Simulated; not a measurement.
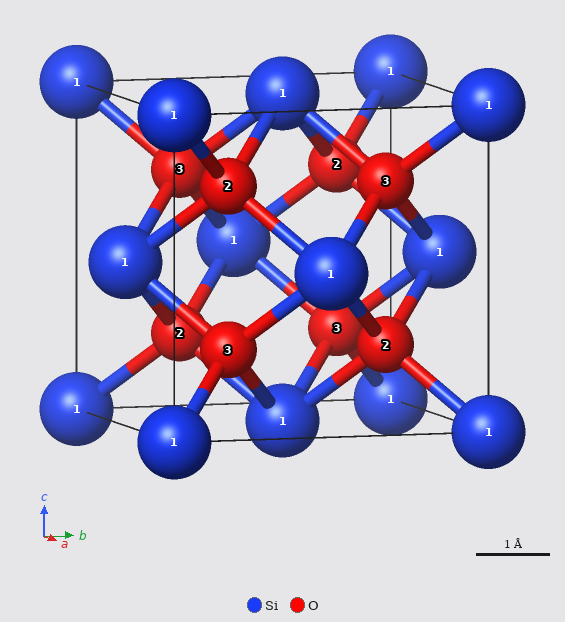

*The structure (ball-and-stick view of the cell 4 times as large as that of the calculation, set on its symmetry axes, seen slightly off an axis; atoms are numbered from 1 in the order of the input).*

Near neighbours in the crystal (not all of them lie inside the picture): Si has 8 O at 1.96 Å; O has 4 Si at 1.96 Å.

## GW calculation of SiO₂

The run: GW calculation of SiO₂ (Fm-3m, 3 atoms in the cell). Method and program: G0W0 on LDA, plane waves, PAW, no spin polarisation.

The structure was built on a prototype by a generator. The geometry comes from this level: r2SCAN. It belongs to a series of runs on one base structure; here: starting point. Figures and captions count atoms from 1; the log counts them from 0 in places.

The program's output:
```
Engine: dft, x86_64-unknown-linux-gnu
Pseudopotentials: kind: paw
Pseudopotential: Si, paw, valence charge 4, recommended cutoff 420 eV (normal), Si.paw
Pseudopotential: O, paw, valence charge 6, recommended cutoff 420 eV (normal), O.paw
Functional definition: SPW92
  exchange = slater_x
  correlation = pw_c
Crystal: 3 atoms, lattice volume = 23.214 Å³
Basis set: ecut = 420 eV, 459 PW (Γ)
Bands: 12, of which v1, the nominal top of the filled ones, is band 8 counted from 1 (7 counted from 0)
Symmetry: 48 space group operations
Space group: Fm-3m (ITA 225), of the structure as read, at distance tolerance 2.9e-5 Å
k-points: 16 of 216
Non-local potential: Si, projectors of the file, l = 0: 2, l = 1: 2, l = 2: 2
Non-local potential: O, projectors of the file, l = 0: 2, l = 1: 2, l = 2: 1
PAW form: soft (Blöchl's): semilocal exchange-correlation on the pseudo side does not see the compensation charge
PAW frozen core: Si, regenerated for the run's functional, and the local potential with it (the file was generated under x = pbe(κ = 0.804, μ = 0.2195149727645171), c = pbe(β = 0.06672455060314922))
PAW frozen core: O, regenerated for the run's functional, and the local potential with it (the file was generated under x = pbe(κ = 0.804, μ = 0.2195149727645171), c = pbe(β = 0.06672455060314922))
PAW one-centre angular grid: Si, 110 points (default); XC on 64 Gauss nodes
PAW one-centre angular grid: O, 110 points (default); XC on 64 Gauss nodes
Initial density: superposition of atomic densities (neutral atoms: chi_scale 0, normalization atom), corrected by the library's trained network
Initial wavefunctions: pseudopotential atomic-orbital guess
Functional: x = slater, c = lda
SCF iter   1: F=—  HF=-1719.428019 eV  |F-HF|=—  |Δ(HF+E_count)|=         —  Δρ=9.39e-3  dr2=1.66e-2  ethr=1.77e-3  ⟨swp⟩=4.9  Hψ=1072  notcnv=0  defer=15
preconditioner: auto → none  [insulator: Δε(μ)=1.732 eV  Ē_g=16.561 eV  n_scr=8 (ndim 8)  ℏωp=30.8 eV  f_vac=0.006  ε∞_Penn≈4.5]
SCF iter   2: F=—  HF=-1719.424175 eV  |F-HF|=—  |Δ(HF+E_count)|=   3.84e-3  Δρ=4.12e-3  dr2=1.97e-3  ethr=1.04e-4  ⟨swp⟩=2.8  Hψ=463  notcnv=0  defer=30
SCF iter   3: F=—  HF=-1719.423553 eV  |F-HF|=—  |Δ(HF+E_count)|=   6.21e-4  Δρ=1.53e-3  dr2=3.03e-4  ethr=1.23e-5  ⟨swp⟩=2.1  Hψ=317  notcnv=0  defer=30
SCF iter   4: F=—  HF=-1719.423493 eV  |F-HF|=—  |Δ(HF+E_count)|=   6.03e-5  Δρ=3.72e-4  dr2=1.67e-5  ethr=1.89e-6  ⟨swp⟩=1.0  Hψ=192  notcnv=0  defer=4
SCF iter   5: F=—  HF=-1719.423490 eV  |F-HF|=—  |Δ(HF+E_count)|=   3.42e-6  Δρ=4.89e-5  dr2=3.65e-7  ethr=1.05e-7  ⟨swp⟩=1.0  Hψ=192  notcnv=0
SCF iter   6: F=-1719.423490 eV  HF=-1719.423490 eV  |F-HF|=2.35e-10  |Δ(HF+E_count)|=   2.41e-8  Δρ=3.56e-6  dr2=9.78e-10  ethr=6.25e-10  ⟨swp⟩=4.8  Hψ=716  notcnv=0
SCF 1 converged in 6 iterations: F = -1719.423490 eV  dr2 = 9.78e-10
  greatest PAW one-centre occupation: 0.868 electrons in one spin orbital (limit 2), on the O atom at site 2 (counted from 0), in its partial waves of l = 0
```

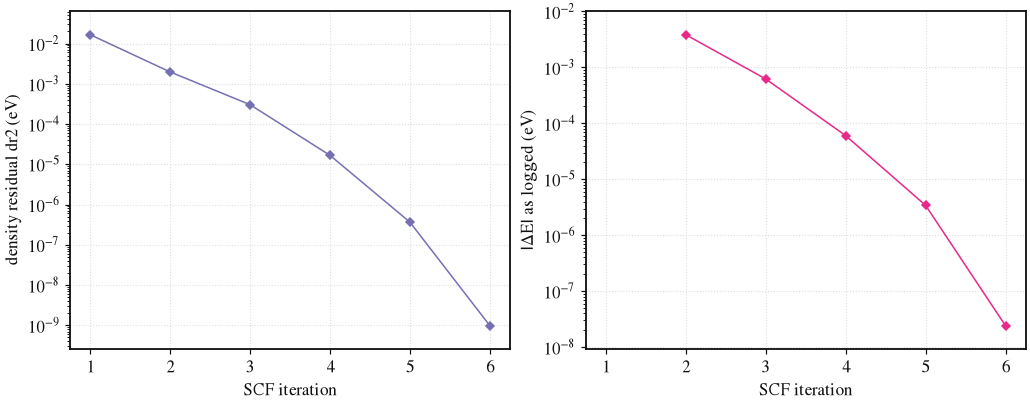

*Convergence of the self-consistent field: density residual dr2 and size of the energy change against the SCF iteration.*

The residual falls at every step.

```
NSCF: frozen V_eff on 16 k-points
G₀W₀ screening: q 1/16
G₀W₀ screening: q 2/16 (q-point 6)
G₀W₀ screening: q 3/16 (q-point 7)
G₀W₀ screening: q 4/16 (q-point 8)
G₀W₀ screening: q 5/16 (q-point 11)
G₀W₀ screening: q 6/16 (q-point 14)
G₀W₀ screening: q 7/16 (q-point 15)
G₀W₀ screening: q 8/16 (q-point 9)
G₀W₀ screening: q 9/16 (q-point 12)
G₀W₀ screening: q 10/16 (q-point 16)
G₀W₀ screening: q 11/16 (q-point 2)
G₀W₀ screening: q 12/16 (q-point 3)
G₀W₀ screening: q 13/16 (q-point 5)
G₀W₀ screening: q 14/16 (q-point 10)
G₀W₀ screening: q 15/16 (q-point 4)
G₀W₀ screening: q 16/16 (q-point 13)
G₀W₀ self-energy: k 1/9
G₀W₀ self-energy: k 2/9
G₀W₀ self-energy: k 3/9
G₀W₀ self-energy: k 4/9
G₀W₀ self-energy: k 5/9
G₀W₀ self-energy: k 6/9
G₀W₀ self-energy: k 7/9
G₀W₀ self-energy: k 8/9
G₀W₀ self-energy: k 9/9
NSCF: frozen V_eff on 1 k-points
NSCF: frozen V_eff on 1 k-points
SCF converged after 6 iterations
Free energy (F): -1719.423490 eV
Harris-Foulkes:  -1719.423490 eV  (|F-HF|=2.35e-10)
Internal energy: -1719.423490 eV  (E = F + TS)
E sigma→0 (E₀):  -1719.423490 eV
Fermi energy:    11.700005 eV
--- Per-component energies (eV) ---
  E_band       = 49.631055
  E_kinetic    = 402.863871
  E_local      = -584.181626  (includes V_loc(G=0)·N_el)
  E_nonlocal   = 121.611716
  E_hartree    = 212.300175
  E_xc         = -202.711579
  E_vxc        = -237.843370  (∫ρ·V_xc dr)
  E_paw        = -780.944259  (= ΣΔE_a)
  E_vpaw       = -77.424351  (= ΣTr[D̂ρ^β])
  E_aug_tail   = 0.005055  (compensation charges beyond the density's cutoff)
  E_ewald      = -888.645017
  E_core_change = 0.278174  (= ΣΔE_core)
  E_smearing   = -0.000000  (= −TS)
  E_closure    = 0.000000  (closes the sum)
  Σ components = -1719.423490   (vs F -1719.423490, Δ=0.00e0)
--- Band table (eV; the first three rows and the last of 16) ---
  k-point 0: bands = ["-11.1012", "-3.9779", "5.8356", "5.8356", "5.8356", "9.4154", "9.4154", "9.4154", "13.9581", "17.4694", "17.4694", "17.4694"]
  k-point 1: bands = ["-10.6963", "-4.5218", "5.5411", "5.8641", "5.8641", "8.2824", "8.9236", "8.9236", "15.4542", "17.8208", "18.1942", "18.1942"]
  k-point 2: bands = ["-9.5421", "-5.9704", "4.9084", "6.0674", "6.0674", "7.0209", "7.8725", "7.8725", "17.0145", "19.8263", "20.1104", "20.1104"]
  k-point 15: bands = ["-7.7816", "-6.6806", "0.5796", "2.6621", "5.1117", "8.5627", "10.8784", "11.4942", "15.3875", "20.6348", "21.2815", "23.2987"]
--- G₀W₀: contour deformation, 7 samples at zero and on the imaginary axis and 2 off it, 216 q-points, 87 empty bands' worth ---
  eigenvalues of the whole cell's RPA ε∞ on this k-mesh (on a slab, of 1 + 4πα/V) = 4.1933, 4.1933, 4.1933; static W/v taken at q = 0 is 0.238473
  bands read: the sum over 95 bands ends inside a degenerate multiplet in 1 slot, whose members it reads at an even weight; the widest, k=0: bands 94 to 96 (counted from 1) at 2/3 each
  gw.qp_kpoints: band_edges: 9 of 16 stored k-points solved, in 1 pass; an edge of the gap read off the rows below is read off those points alone
    valence top: of the k-points left out ik 10 came nearest to being solved in a further pass, in band 8 (counted from 1, as in the quasiparticle table): it holds the edge there only if its correction is more favourable than any solved in that band by at least 0.599 eV; those differ by 0.209 eV
    conduction bottom: of the k-points left out ik 10 came nearest to being solved in a further pass, in band 9 (counted from 1, as in the quasiparticle table): it holds the edge there only if its correction is more favourable than any solved in that band by at least 1.121 eV; those differ by 0.483 eV
    ik  band        ε_KS         Σx   Σc(E_QP)       V_xc       Z   E_QP_lin       E_QP  E_QP is
     0     7      9.4154   -26.1359     4.3294   -21.0844  0.7805     8.6879     8.6934  root
     0     8      9.4154   -26.1359     4.3294   -21.0844  0.7805     8.6879     8.6934  root
     0     9     13.9581   -14.2961    -3.8872   -19.3669  0.8257    15.1491    15.1418  root
     0    10     17.4694    -8.4091    -4.9809   -14.8250  0.8291    18.9213    18.9045  root
     4     7      9.7764   -26.4504     4.3526   -21.4032  0.7813     9.0771     9.0819  root
     4     8      9.7764   -26.4504     4.3526   -21.4032  0.7813     9.0771     9.0819  root
     4     9     15.1524   -13.3276    -4.1336   -18.8530  0.8191    16.5562    16.5442  root
     4    10     16.8121    -8.6752    -4.7357   -14.6422  0.8365    18.0540    18.0434  root
     5     7      9.2998   -26.1257     4.3696   -21.0327  0.7786     8.5707     8.5764  root
     5     8      9.5526   -26.2944     4.4219   -21.1636  0.7790     8.8383     8.8437  root
     5     9     15.6586   -11.1952    -4.4316   -17.0727  0.8222    17.1190    17.1044  root
     5    10     18.2754   -11.0492    -4.8024   -17.2274  0.8179    19.6676    19.6512  root
     8     7      7.4049   -25.2028     4.7536   -19.6284  0.7570     6.5737     6.5841  root
     8     8     10.0957   -26.6762     4.3457   -21.6639  0.7823     9.4248     9.4291  root
     8     9     16.2263   -13.7811    -4.3239   -19.6496  0.8094    17.7888    17.7708  root
     8    10     18.4848    -9.5390    -4.8713   -15.7264  0.8239    19.8155    19.8009  root
     9     7     10.3956   -26.8539     4.3229   -21.8915  0.7833     9.7524     9.7561  root
     9     8     10.3956   -26.8539     4.3229   -21.8915  0.7833     9.7524     9.7561  root
     9     9     14.1425    -9.1490    -4.3601   -14.7915  0.8371    15.4344    15.4249  root
     9    10     18.3834   -11.1597    -4.9449   -17.4803  0.8188    19.7754    19.7590  root
    11     7      9.1934   -26.3474     4.5785   -21.0466  0.7739     8.4649     8.4710  root
    11     8     11.1956   -27.3404     4.2368   -22.5382  0.7855    10.6276    10.6302  root
    11     9     16.6015   -12.3578    -4.6594   -18.6378  0.8090    18.2448    18.2221  root
    11    10     20.9955    -6.5952    -5.3187   -13.1825  0.8228    22.2777    22.2641  root
    12     7     10.7017   -27.0560     4.2991   -22.1477  0.7842    10.0895    10.0926  root
    12     8     11.7000   -27.6749     4.1725   -22.9894  0.7867    11.1851    11.1871  root
    12     9     13.5421    -8.7280    -4.2946   -14.2524  0.8407    14.7801    14.7718  root
    12    10     19.9017   -10.8249    -5.3487   -17.6218  0.8134    21.3650    21.3499  root
    14     7     10.3294   -26.8071     4.3338   -21.8211  0.7828     9.6733     9.6772  root
    14     8     10.7786   -27.1097     4.2959   -22.2112  0.7838    10.1728    10.1759  root
    14     9     16.7299   -12.7622    -4.7079   -19.1364  0.8059    18.4210    18.3962  root
    14    10     20.0200    -6.1777    -5.2233   -12.6281  0.8255    21.2550    21.2472  root
    15     7     10.8784   -27.1422     4.2734   -22.2713  0.7849    10.2779    10.2809  root
    15     8     11.4942   -27.5447     4.2018   -22.8106  0.7862    10.9596    10.9618  root
    15     9     15.3875   -10.3966    -4.5086   -16.3407  0.8252    16.8372    16.8230  root
    15    10     20.6348    -7.6428    -5.4660   -14.5034  0.8116    22.0473    22.0295  root
```

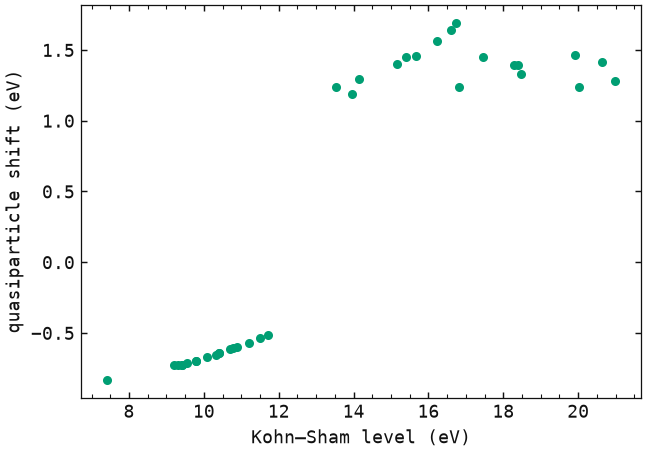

*Quasiparticle corrections (linearised) against the Kohn–Sham levels, for the bands and k-points computed.*

On this mesh the gap goes from 1.84 to 3.58 eV.

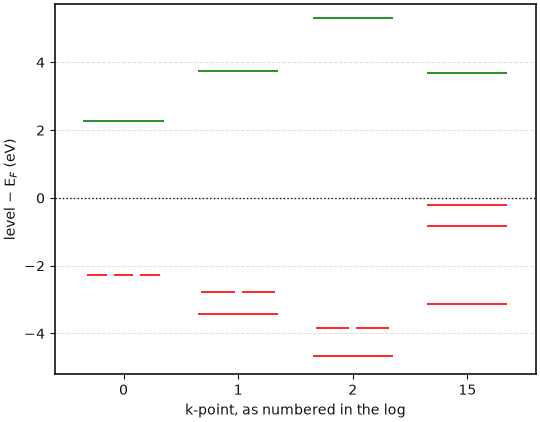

*Kohn–Sham levels near the Fermi level (dotted) at the few k-points that the log prints; levels within 0.02 eV of each other stand side by side.*

Among these points the highest filled and lowest empty levels are 2.46 eV apart; the gap on the full mesh, 1.84 eV, has an edge at a point that isn't printed.

This output came from the following input.

Input:
```yaml
crystal:
  lattice:
    - [0.0, 2.2641691173, 2.2641691173]
    - [2.2641691173, 0.0, 2.2641691173]
    - [2.2641691173, 2.2641691173, 0.0]
  atoms:
    - { symbol: Si, position: [0.0, 0.0, 0.0] }
    - { symbol: O, position: [0.25, 0.25, 0.25] }
    - { symbol: O, position: [0.75, 0.75, 0.75] }
kpoints:
  mp_grid: { grid: [6, 6, 6] }
hamiltonian:
  xc: lda
scf:
  occupations: { method: fixed }
gw:
  n_empty_bands: 87
  ecut_chi: 140
  qp_bands: [v2, c2]
  qp_kpoints: band_edges
  screening: { model: contour_deformation }
```

Run as:
```bash
dft run input.yaml --threads 2 --pin off --max-ram 3686MiB --backend cpu --events-out ev --progress --plain --runs-dir out
```

Results in brief:

```tsv
quantity	value
outcome	converged
space group (tolerance 0.01 Å)	Fm-3m (225)
electrons treated	16
free energy	−1719.4235 eV
Fermi energy	11.700 eV
gap on the k-point mesh	1.84 eV
quasiparticle gap on the mesh	3.58 eV
hardware	2 threads of AMD EPYC (Zen 5), 192 GiB of memory available, shared host
wall time	6.4 s (CPU time 12 s)
peak memory	0.36 GiB
```

The GW levels are not extrapolated in basis or mesh.
